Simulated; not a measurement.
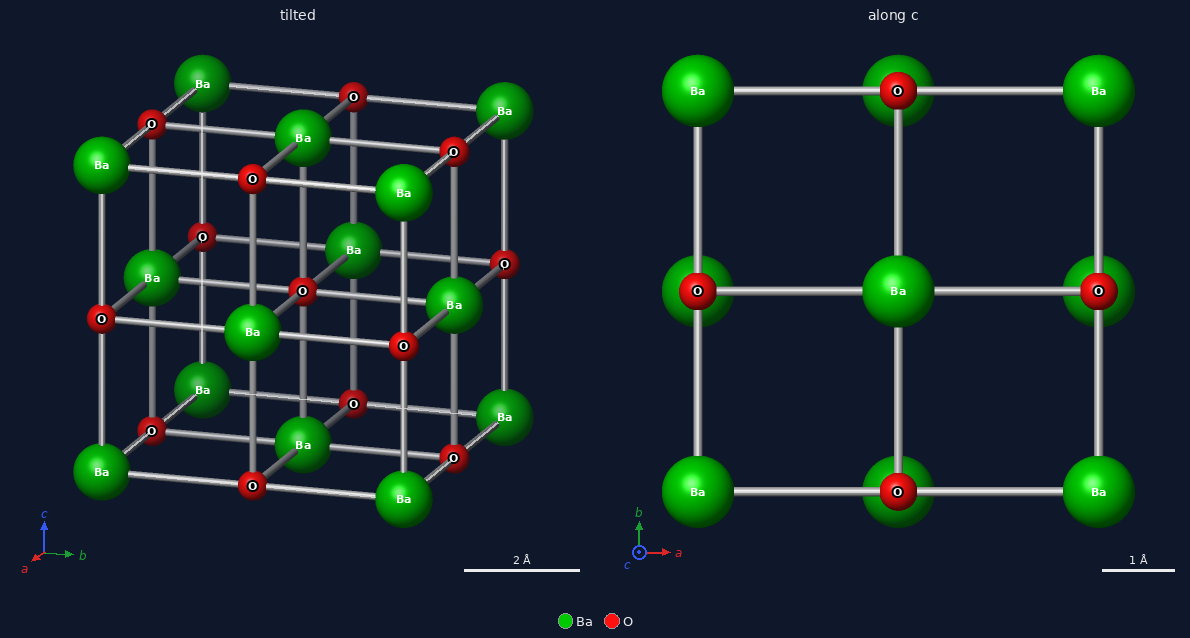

This ball-and-stick model is shown slightly off an axis and along the c axis. One conventional unit cell is outlined, and atoms on its boundary appear in each equivalent place. Cell: a = 5.57 Å, b = 5.57 Å, c = 5.57 Å, α = 90.00°, β = 90.00°, γ = 90.00°.

The structure comes from a structure based on an entry of the Crystallography Open Database. Earlier steps of the study may have refined or changed the cell and positions. It went into a calculation with the program.

**Characterise what is shown.**

The structure is one of BaO. The symmetry is that of Fm-3m (No. 225), on a face-centred cubic lattice. It belongs to the family called rock salt (NaCl type). In the cell are 4 Ba, 4 O, which makes 4 formula units. Ba is coordinated by six O in an octahedral arrangement at about 2.8 Å. About every O there are six Ba in an octahedral arrangement at about 2.8 Å. The bonds build a three-dimensional framework.

The numbers come from DFT LDA, scalar-relativistic, plane waves, PAW, using 420 eV cutoff, k-points about 0.24 Å⁻¹ apart, Gaussian smearing of 0.02 eV, no spin polarisation.

**What is the electronic character?**

A semiconductor at this level, with a gap of 1.97 eV, direct.

**How are the electrons shared out in a Bader analysis?**

Ba +1.42 e; O -1.42 e.

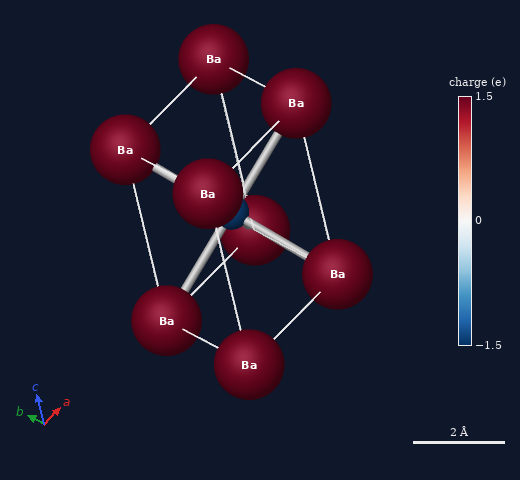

The atoms coloured by those charges. The run's cell of 2 atoms is drawn, so axes and origin can differ from the first picture.

**Does this geometry sit at a stationary point of the energy?**

No. All forces vanish to within 0.01 eV/Å. The pressure is -5.5 GPa, so the cell would contract.

Timing: the LDA single point behind this (2 atoms in its input) took 9.2 s of wall time on one thread of Intel Xeon Platinum 8488C (Sapphire Rapids), with a peak memory of 0.37 GiB. The command was `dft run input.yaml --threads 1 --pin off --max-ram 2048MiB --backend cpu --events-out ev --progress --plain --runs-dir out`. The host was shared, so the time is rough. The program was a development build.
